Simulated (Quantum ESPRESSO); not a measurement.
# Run report: LaCoO₃, projected density-of-states run (part 1 of 3)

System: LaCoO₃ (Pm-3m, 5 atoms in the cell).
Method: Kohn-Sham DFT of a periodic cell, PBE, DFT+U, JTH 2.0 PBE, spin-polarised (Quantum ESPRESSO 7.5).

The structure was built on a prototype by a generator; it need not be a known phase.

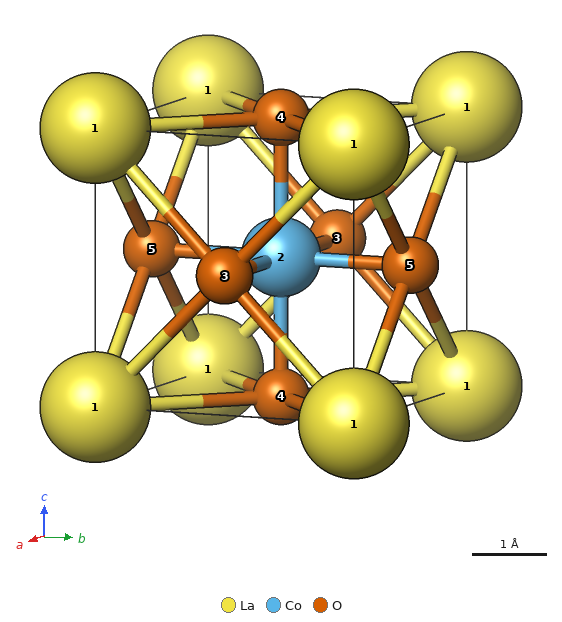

Figure 1. The structure as given in the input (ball-and-stick view of the cell of the calculation, seen slightly off an axis; atoms are numbered from 1 in the order of the input).

### Input file
```
&CONTROL
  calculation = 'scf'
  prefix = 'pwscf'
  outdir = './tmp'
  pseudo_dir = './pseudo'
  tprnfor = .true.
  disk_io = 'low'
/
&SYSTEM
  ibrav = 0
  nat = 5
  ntyp = 3
  ecutwfc = 50
  ecutrho = 300
  nbnd = 35
  occupations = 'smearing'
  smearing = 'gaussian'
  degauss = 0.00367493
  nspin = 2
  starting_magnetization(1) = 0
  starting_magnetization(2) = 0.2353
  starting_magnetization(3) = 0
  nosym = .true.
/
&ELECTRONS
  conv_thr = 1.2d-06
  electron_maxstep = 100
  mixing_beta = 0.3
  mixing_ndim = 12
  startingpot = 'file'
  mixing_fixed_ns = 8
/
ATOMIC_SPECIES
La   138.9055 La.GGA_PBE-JTH.UPF
Co    58.9332 Co.GGA_PBE-JTH.UPF
O     15.9990 O.GGA_PBE-JTH.UPF
CELL_PARAMETERS angstrom
   3.8200007300    0.0000000000    0.0000000000
   0.0000000000    3.8200007300    0.0000000000
   0.0000000000    0.0000000000    3.8200007300
ATOMIC_POSITIONS crystal
La     0.0000000000    0.0000000000    0.0000000000
Co     0.5000000000    0.5000000000    0.5000000000
O      0.0000000000    0.5000000000    0.5000000000
O      0.5000000000    0.5000000000    0.0000000000
O      0.5000000000    0.0000000000    0.5000000000
K_POINTS automatic
2 2 2 0 0 0
HUBBARD {ortho-atomic}
U Co-3d 4.0
```

### File nscf.in
```
&CONTROL
  calculation = 'nscf'
  prefix = 'pwscf'
  outdir = './tmp'
  pseudo_dir = './pseudo'
  disk_io = 'low'
/
&SYSTEM
  ibrav = 0
  nat = 5
  ntyp = 3
  ecutwfc = 50
  ecutrho = 300
  nbnd = 35
  occupations = 'tetrahedra_opt'
  nspin = 2
  starting_magnetization(1) = 0
  starting_magnetization(2) = 0.2353
  starting_magnetization(3) = 0
  nosym = .true.
/
&ELECTRONS
  conv_thr = 1d-08
  electron_maxstep = 100
  mixing_beta = 0.3
  mixing_ndim = 12
  startingpot = 'file'
  mixing_fixed_ns = 8
/
ATOMIC_SPECIES
La   138.9055 La.GGA_PBE-JTH.UPF
Co    58.9332 Co.GGA_PBE-JTH.UPF
O     15.9990 O.GGA_PBE-JTH.UPF
CELL_PARAMETERS angstrom
   3.8200007300    0.0000000000    0.0000000000
   0.0000000000    3.8200007300    0.0000000000
   0.0000000000    0.0000000000    3.8200007300
ATOMIC_POSITIONS crystal
La     0.0000000000    0.0000000000    0.0000000000
Co     0.5000000000    0.5000000000    0.5000000000
O      0.0000000000    0.5000000000    0.5000000000
O      0.5000000000    0.5000000000    0.0000000000
O      0.5000000000    0.0000000000    0.5000000000
K_POINTS automatic
3 3 3 0 0 0
HUBBARD {ortho-atomic}
U Co-3d 4.0
```

### File projwfc.in
```
&PROJWFC
  prefix = 'pwscf'
  outdir = './tmp'
  filpdos = 'p'
  Emin = -1
  Emax = 24
  DeltaE = 0.05
/
```

### File start.in
```
&CONTROL
  calculation = 'scf'
  prefix = 'pwscf'
  outdir = './tmp'
  pseudo_dir = './pseudo'
  disk_io = 'nowf'
/
&SYSTEM
  ibrav = 0
  nat = 5
  ntyp = 3
  ecutwfc = 50
  ecutrho = 300
  nbnd = 35
  occupations = 'smearing'
  smearing = 'gaussian'
  degauss = 0.00367493
  nspin = 2
  starting_magnetization(1) = 0
  starting_magnetization(2) = 0.2353
  starting_magnetization(3) = 0
  nosym = .true.
/
&ELECTRONS
  conv_thr = 1.2d-06
  electron_maxstep = 1
  mixing_beta = 0.3
  mixing_ndim = 12
  scf_must_converge = .false.
/
ATOMIC_SPECIES
La   138.9055 La.GGA_PBE-JTH.UPF
Co    58.9332 Co.GGA_PBE-JTH.UPF
O     15.9990 O.GGA_PBE-JTH.UPF
CELL_PARAMETERS angstrom
   3.8200007300    0.0000000000    0.0000000000
   0.0000000000    3.8200007300    0.0000000000
   0.0000000000    0.0000000000    3.8200007300
ATOMIC_POSITIONS crystal
La     0.0000000000    0.0000000000    0.0000000000
Co     0.5000000000    0.5000000000    0.5000000000
O      0.0000000000    0.5000000000    0.5000000000
O      0.5000000000    0.5000000000    0.0000000000
O      0.5000000000    0.0000000000    0.5000000000
K_POINTS automatic
2 2 2 0 0 0
HUBBARD {ortho-atomic}
U Co-3d 4.0
```

Run on 1 thread of Arm Neoverse V1, 24 GiB of memory available, shared host.

Launched with:
```bash
OMP_NUM_THREADS=1 pw.x -in start.in > start.out
cp occup.txt tmp/pwscf.save/occup.txt
OMP_NUM_THREADS=1 pw.x -in pw.in > pw.out
OMP_NUM_THREADS=1 pw.x -in nscf.in > nscf.out
OMP_NUM_THREADS=1 projwfc.x -in projwfc.in > projwfc.out
```

### Output
```
This program is part of the open-source Quantum ESPRESSO suite
     for quantum simulation of materials; please cite
         "P. Giannozzi et al., J. Phys.:Condens. Matter 21 395502 (2009);
         "P. Giannozzi et al., J. Phys.:Condens. Matter 29 465901 (2017);
         "P. Giannozzi et al., J. Chem. Phys. 152 154105 (2020);
          URL
     in publications or presentations arising from this work. More details at

     file La.GGA_PBE-JTH.UPF: wavefunction(s)  5S 6S 5P 0P 5D 0D 4F 0F renormalized
     file Co.GGA_PBE-JTH.UPF: wavefunction(s)  3P 0P 3D 0D renormalized
     file O.GGA_PBE-JTH.UPF: wavefunction(s)  0S 2P 0P renormalized

     G-vector sticks info
     --------------------
     sticks:   dense  smooth     PW     G-vecs:    dense   smooth      PW
     Sum        1237     829    249                32987    17845    2969

     Using Slab Decomposition

     bravais-lattice index     =            0
     lattice parameter (alat)  =       7.2188  a.u.
     unit-cell volume          =     376.1724 (a.u.)^3
     number of atoms/cell      =            5
     number of atomic types    =            3
     number of electrons       =        46.00
     number of Kohn-Sham states=           35
     kinetic-energy cutoff     =      50.0000  Ry
     charge density cutoff     =     300.0000  Ry
     scf convergence threshold =      1.2E-06
     mixing beta               =       0.3000
     number of iterations used =           12  plain     mixing
     Exchange-correlation= SLA PW PBX PBC
                           (   1   4   3   4   0   0   0)
     Hubbard projectors: ortho-atomic
     Hubbard parameters of DFT+U (Dudarev formulation) in eV:
     U(Co-3d) =  4.0000

     Internal variables: lda_plus_u =T, lda_plus_u_kind = 0

     Internal variables: orbital_resolved =F, hub_pot_fix =F, apply_U = F

     celldm(1)=   7.218755  celldm(2)=   0.000000  celldm(3)=   0.000000
     celldm(4)=   0.000000  celldm(5)=   0.000000  celldm(6)=   0.000000

     crystal axes: (cart. coord. in units of alat)
               a(1) = (   1.000000   0.000000   0.000000 )
               a(2) = (   0.000000   1.000000   0.000000 )
               a(3) = (   0.000000   0.000000   1.000000 )

     reciprocal axes: (cart. coord. in units 2 pi/alat)
               b(1) = (  1.000000  0.000000  0.000000 )
               b(2) = (  0.000000  1.000000  0.000000 )
               b(3) = (  0.000000  0.000000  1.000000 )

     PseudoPot. # 1 for La read from file:
     La.GGA_PBE-JTH.UPF
     Pseudo is Projector augmented-wave + core cor, Zval = 11.0
     Generated using ATOMPAW code
     Shape of augmentation charge: SINC**2
     Using radial grid of 1101 points,  8 beta functions with:
                l(1) =   0
                l(2) =   0
                l(3) =   1
                l(4) =   1
                l(5) =   2
                l(6) =   2
                l(7) =   3
                l(8) =   3
     Q(r) pseudized with 0 coefficients

     PseudoPot. # 2 for Co read from file:
     Co.GGA_PBE-JTH.UPF
     Pseudo is Projector augmented-wave + core cor, Zval = 17.0
     Generated using ATOMPAW code
     Shape of augmentation charge: SINC**2
     Using radial grid of 1041 points,  6 beta functions with:
                l(1) =   0
                l(2) =   0
                l(3) =   1
                l(4) =   1
                l(5) =   2
                l(6) =   2
     Q(r) pseudized with 0 coefficients

     PseudoPot. # 3 for O  read from file:
     O.GGA_PBE-JTH.UPF
     Pseudo is Projector augmented-wave + core cor, Zval =  6.0
     Generated using ATOMPAW code
     Shape of augmentation charge: SINC**2
     Using radial grid of  943 points,  4 beta functions with:
                l(1) =   0
                l(2) =   0
                l(3) =   1
                l(4) =   1
     Q(r) pseudized with 0 coefficients

     atomic species   valence    mass     pseudopotential
     La               11.00   138.90550     La( 1.00)
     Co               17.00    58.93320     Co( 1.00)
     O                 6.00    15.99900     O ( 1.00)

     Starting magnetic structure
     atomic species   magnetization
     La              0.000
     Co              0.235
     O               0.000

     No symmetry found

   Cartesian axes

     site n.     atom                  positions (alat units)
         1        La     tau(   1) = (   0.0000000   0.0000000   0.0000000  )
         2        Co     tau(   2) = (   0.5000000   0.5000000   0.5000000  )
         3        O      tau(   3) = (   0.0000000   0.5000000   0.5000000  )
         4        O      tau(   4) = (   0.5000000   0.5000000   0.0000000  )
         5        O      tau(   5) = (   0.5000000   0.0000000   0.5000000  )

     number of k points=     8  Gaussian smearing, width (Ry)=  0.0037
                       cart. coord. in units 2pi/alat
        k(    1) = (   0.0000000   0.0000000   0.0000000), wk =   0.1250000
        k(    2) = (   0.0000000   0.0000000  -0.5000000), wk =   0.1250000
        k(    3) = (   0.0000000  -0.5000000   0.0000000), wk =   0.1250000
        k(    4) = (   0.0000000  -0.5000000  -0.5000000), wk =   0.1250000
        k(    5) = (  -0.5000000   0.0000000   0.0000000), wk =   0.1250000
        k(    6) = (  -0.5000000   0.0000000  -0.5000000), wk =   0.1250000
        k(    7) = (  -0.5000000  -0.5000000   0.0000000), wk =   0.1250000
        k(    8) = (  -0.5000000  -0.5000000  -0.5000000), wk =   0.1250000

     Dense  grid:    32987 G-vectors     FFT dimensions: (  40,  40,  40)

     Smooth grid:    17845 G-vectors     FFT dimensions: (  36,  36,  36)

     Check: negative core charge=   -0.000005
     Generating pointlists ...
     new r_m :   0.2917 (alat units)  2.1056 (a.u.) for type    1
     new r_m :   0.2063 (alat units)  1.4889 (a.u.) for type    2
     new r_m :   0.2063 (alat units)  1.4889 (a.u.) for type    3

     The initial density is read from file :
     ./tmp/pwscf.save/charge-density

     Number of Hubbard iterations with fixed ns =  8

     STARTING HUBBARD OCCUPATIONS:

     =================== HUBBARD OCCUPATIONS ===================
     ------------------------ ATOM    2 ------------------------
     Tr[ns(  2)] (up, down, total) =   5.00000  1.00000  6.00000
     Atomic magnetic moment for atom   2 =   4.00000
     SPIN  1
     eigenvalues:
       1.000  1.000  1.000  1.000  1.000
     eigenvectors (columns):
       1.000  0.000  0.000  0.000  0.000
       0.000  1.000  0.000  0.000  0.000
       0.000  0.000  1.000  0.000  0.000
       0.000  0.000  0.000  1.000  0.000
       0.000  0.000  0.000  0.000  1.000
     occupation matrix ns (before diag.):
       1.000  0.000  0.000  0.000  0.000
       0.000  1.000  0.000  0.000  0.000
       0.000  0.000  1.000  0.000  0.000
       0.000  0.000  0.000  1.000  0.000
       0.000  0.000  0.000  0.000  1.000
     SPIN  2
     eigenvalues:
       0.000  0.000  0.000  0.000  1.000
     eigenvectors (columns):
       1.000  0.000  0.000  0.000  0.000
       0.000  0.000  0.000  0.000  1.000
       0.000  1.000  0.000  0.000  0.000
       0.000  0.000  1.000  0.000  0.000
       0.000  0.000  0.000  1.000  0.000
     occupation matrix ns (before diag.):
       0.000  0.000  0.000  0.000  0.000
       0.000  1.000  0.000  0.000  0.000
       0.000  0.000  0.000  0.000  0.000
       0.000  0.000  0.000  0.000  0.000
       0.000  0.000  0.000  0.000  0.000

     Number of occupied Hubbard levels =    6.0000

     Atomic wfc used for Hubbard projectors are orthogonalized

     Starting wfcs are   74 randomized atomic wfcs

     Self-consistent Calculation

     iteration #  1     ecut=    50.00 Ry     beta= 0.30
     Davidson diagonalization with overlap
     c_bands:  2 eigenvalues not converged
     c_bands:  2 eigenvalues not converged
     c_bands:  4 eigenvalues not converged
     c_bands:  1 eigenvalues not converged
     c_bands:  1 eigenvalues not converged
     c_bands:  4 eigenvalues not converged
     c_bands:  2 eigenvalues not converged
     ethr =  1.00E-05,  avg # of iterations = 17.6

     =================== HUBBARD OCCUPATIONS ===================
     ------------------------ ATOM    2 ------------------------
     Tr[ns(  2)] (up, down, total) =   4.68305  4.67040  9.35345
     Atomic magnetic moment for atom   2 =   0.01266
     SPIN  1
     eigenvalues:
       0.932  0.932  0.932  0.943  0.943
     eigenvectors (columns):
      -0.001  0.001  0.000 -0.993  0.118
       0.127 -0.931  0.341 -0.001  0.001
       0.987  0.153  0.050 -0.000  0.001
       0.001 -0.001 -0.000 -0.118 -0.993
      -0.099  0.330  0.939  0.000 -0.001
     occupation matrix ns (before diag.):
       0.943  0.000  0.000 -0.000 -0.000
       0.000  0.932 -0.000 -0.000  0.000
       0.000 -0.000  0.932 -0.000  0.000
      -0.000 -0.000 -0.000  0.943  0.000
      -0.000  0.000  0.000  0.000  0.932
     SPIN  2
     eigenvalues:
       0.927  0.927  0.936  0.940  0.941
     eigenvectors (columns):
      -0.002 -0.000 -0.009 -0.880 -0.475
      -0.000 -0.006 -1.000  0.009  0.001
       0.985 -0.175  0.001 -0.001 -0.003
       0.003 -0.001 -0.004 -0.475  0.880
       0.175  0.985 -0.006 -0.001 -0.000
     occupation matrix ns (before diag.):
       0.940 -0.000  0.000 -0.000  0.000
      -0.000  0.936 -0.000 -0.000  0.000
       0.000 -0.000  0.927 -0.000 -0.000
      -0.000 -0.000 -0.000  0.941  0.000
       0.000  0.000 -0.000  0.000  0.927

     Number of occupied Hubbard levels =    9.3535

     RESET ns to initial values (iter <= mixing_fixed_ns)

     total energy              =    -951.84924147 Ry
     estimated scf accuracy    <      42.02490972 Ry

     total magnetization       =     0.67 Bohr mag/cell
     absolute magnetization    =     0.79 Bohr mag/cell

     iteration #  2     ecut=    50.00 Ry     beta= 0.30
     Davidson diagonalization with overlap
     ethr =  1.00E-02,  avg # of iterations =  4.9

     RESET ns to initial values (iter <= mixing_fixed_ns)

     total energy              =    -959.62334289 Ry
     estimated scf accuracy    <       1.74281544 Ry

     total magnetization       =     3.50 Bohr mag/cell
     absolute magnetization    =     3.63 Bohr mag/cell

     iteration #  3     ecut=    50.00 Ry     beta= 0.30
     Davidson diagonalization with overlap
     ethr =  3.79E-03,  avg # of iterations =  2.8

     RESET ns to initial values (iter <= mixing_fixed_ns)

     negative rho (up, down):  5.127E-06 1.435E-05

     total energy              =    -960.02232245 Ry
     estimated scf accuracy    <       0.21290582 Ry

     total magnetization       =     2.75 Bohr mag/cell
     absolute magnetization    =     2.92 Bohr mag/cell

     iteration #  4     ecut=    50.00 Ry     beta= 0.30
     Davidson diagonalization with overlap
     ethr =  4.63E-04,  avg # of iterations =  4.7

     RESET ns to initial values (iter <= mixing_fixed_ns)

     negative rho (up, down):  2.539E-05 3.145E-05

     total energy              =    -960.05357131 Ry
     estimated scf accuracy    <       0.01331946 Ry

     total magnetization       =     2.76 Bohr mag/cell
     absolute magnetization    =     3.02 Bohr mag/cell

     iteration #  5     ecut=    50.00 Ry     beta= 0.30
     Davidson diagonalization with overlap
     ethr =  2.90E-05,  avg # of iterations =  6.2

     RESET ns to initial values (iter <= mixing_fixed_ns)

     negative rho (up, down):  3.517E-05 3.899E-05

     total energy              =    -960.05680289 Ry
     estimated scf accuracy    <       0.00619381 Ry

     total magnetization       =     2.75 Bohr mag/cell
     absolute magnetization    =     3.01 Bohr mag/cell

     iteration #  6     ecut=    50.00 Ry     beta= 0.30
     Davidson diagonalization with overlap
     ethr =  1.35E-05,  avg # of iterations =  1.7

     RESET ns to initial values (iter <= mixing_fixed_ns)

     negative rho (up, down):  4.061E-05 4.158E-05

     total energy              =    -960.05824963 Ry
     estimated scf accuracy    <       0.00163086 Ry

     total magnetization       =     2.77 Bohr mag/cell
     absolute magnetization    =     3.03 Bohr mag/cell

     iteration #  7     ecut=    50.00 Ry     beta= 0.30
     Davidson diagonalization with overlap
     ethr =  3.55E-06,  avg # of iterations =  2.9

     RESET ns to initial values (iter <= mixing_fixed_ns)

     negative rho (up, down):  4.436E-05 4.422E-05

     total energy              =    -960.05823637 Ry
     estimated scf accuracy    <       0.00116964 Ry

     total magnetization       =     2.76 Bohr mag/cell
     absolute magnetization    =     3.03 Bohr mag/cell

     iteration #  8     ecut=    50.00 Ry     beta= 0.30
     Davidson diagonalization with overlap
     ethr =  2.54E-06,  avg # of iterations =  2.6

     RESET ns to initial values (iter <= mixing_fixed_ns)
```

The Quantum ESPRESSO run behind this (5 atoms in its input) took 5.3 min on one thread of Arm Neoverse V1. The machine was shared with other jobs.
